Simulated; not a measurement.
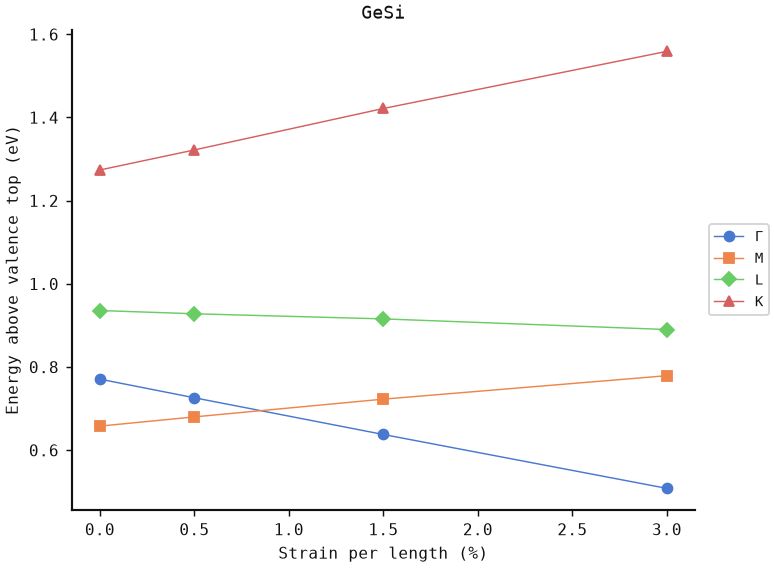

Lowest conduction level at each named k point, counted from the valence-band top at Γ. The names follow the standardised cell of this lattice; in reduced coordinates of the cell that was run, M is (0.5, 0, 0), L is (0.5, 0, 0.5) and K is (0.333, 0.333, 0).

System: wurtzite GeSi, space group P6_3mc, 4 atoms in the cell, relaxed with r2SCAN; unstrained, a = 3.906 Å, c = 6.448 Å (hexagonal axes). All lengths are scaled by the strain listed, and the atoms are relaxed again with r2SCAN. Points keep the names and reduced coordinates of the unstrained primitive cell. Computed with an electronic-structure code: r2SCAN, built-in PAW set, no spin polarisation, no spin-orbit coupling, 12×12×4 k mesh, 500 eV cutoff, fixed occupations.

How does each level move from 0 % to +3 %?

Γ falls by 0.26 eV, M rises by 0.12 eV, L falls by 0.05 eV and K rises by 0.29 eV.

How fast do the levels move with strain?

Straight lines through the points have slopes of −88 at Γ, +40 at M, −15 at L and +95 at K (meV for each 1 % of strain).

Does the lowest of these conduction levels change place?

Going by straight lines between the points, the lowest is the one at M up to about +0.8 % and the one at Γ beyond. With the valence top at Γ, the lowest of these transitions turns from indirect to direct near +0.8 %.

The values:
```
strain  Γ (eV)  M (eV)  L (eV)  K (eV)
   0 %    0.77    0.66    0.94    1.27
+0.5 %    0.73    0.68    0.93    1.32
+1.5 %    0.64    0.72    0.92    1.42
  +3 %    0.51    0.78    0.89    1.56
```

Spin-orbit coupling is left out, which matters for Ge. The PAW data sets were made with another functional. LDA, GGA and most meta-GGA functionals understate gaps. The cell was built by a generator and needn't be a form met in nature.

Run times: 4 timed runs behind this (r2SCAN single point; inputs of 4 atoms) took 11 to 32 s of wall time each, on 2 threads of Arm Neoverse V2 (where recorded). Some hosts were shared with other jobs. The program was a development build.
